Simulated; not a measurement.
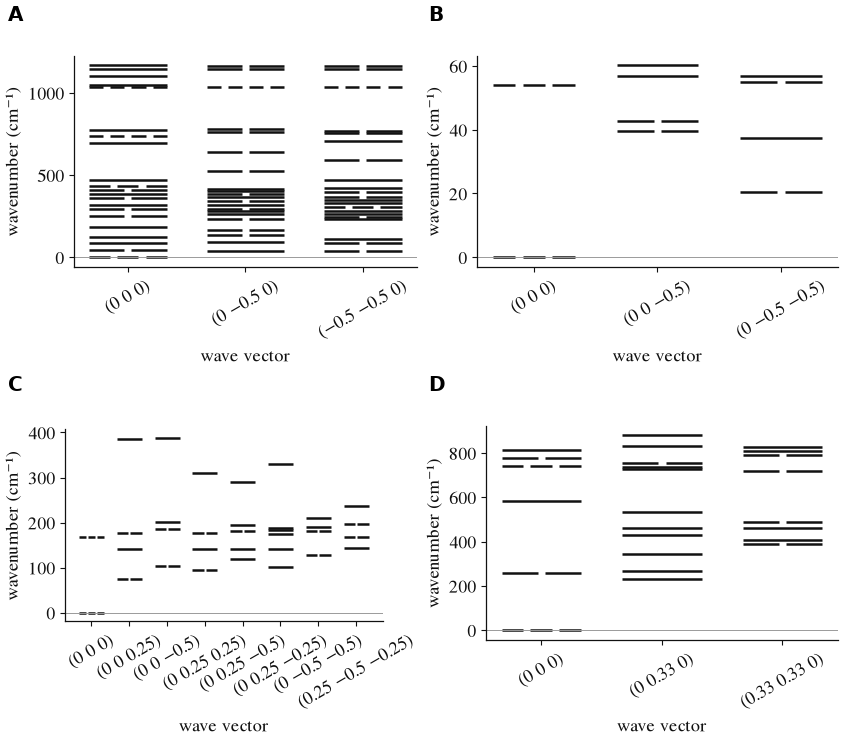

Each panel shows the phonon frequencies at several wave vectors (in fractions of the reciprocal vectors of the given cell) for one of these solids: CsI, Fm-3m (No. 225), 60.6 Å³/atom; LiCl, Fm-3m (No. 225), 17.1 Å³/atom; SiC, P6_3mc (No. 186), 10.5 Å³/atom; SiO₂, Cc (No. 9), 15.6 Å³/atom.

How it was computed, with an electronic-structure code: harmonic phonon frequencies at the irreducible points of a q mesh with atoms at rest in the given cell, q in fractions of the reciprocal cell vectors, no long-range term at q = 0, imaginary frequencies are negative, the first points where there are many; plane waves with PAW datasets. Level: PBE, no spin polarisation.

Question: Which panel belongs to which solid?

Answer: A is SiO₂ (modes from 0.0 to 1174.8 cm⁻¹); B is CsI (modes from 0.0 to 60.2 cm⁻¹); C is LiCl (modes from 0.0 to 387.5 cm⁻¹); D is SiC (modes from 0.0 to 879.1 cm⁻¹).

For SiO₂, limits of the calculation: vibrations at or below zero.

Timing: 4 timed runs behind this (PBE phonon) took 99 s to 24 min of wall time each, on 1 to 4 threads of AMD EPYC 7R43 (Zen 3) or Arm Neoverse V1. The hosts were shared with other jobs. The program was a development build.
